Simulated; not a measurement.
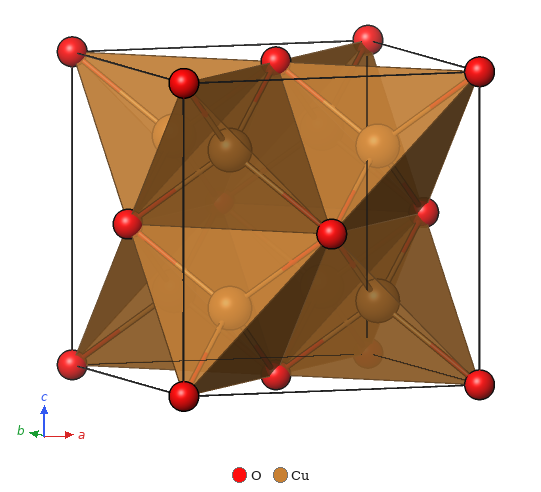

Structure drawing (polyhedral), viewed from a general direction. The wireframe shows the drawn cell (a repeat of the simulation cell).

Cu2O, a = 5.09 Å, b = 5.09 Å, c = 5.09 Å, α = 90.00°, β = 90.00°, γ = 90.67°.

Calculation details: unnamed code, DFT, r2SCAN, plane waves, PAW; plane waves up to 500 eV, k-points about 0.27 Å⁻¹ apart, Fermi-Dirac smearing of 0.02 eV, no spin polarisation.

### Classify it as metallic or gapped, with the value.

No gap: in this calculation bands cross the Fermi level.

### What pressure does the calculation give for this cell?

The computed pressure is 0.0 GPa, close to zero.

The structure comes from a structure type filled with these elements by a generator (whether the compound takes this form wasn't checked). The cell was then strained or its atoms displaced on purpose. It went into a calculation with the program.

Cost: the r2SCAN single point behind this (3 atoms in its input) took 4.4 s of wall time on 4 threads (processor not recorded). The program was a development build.
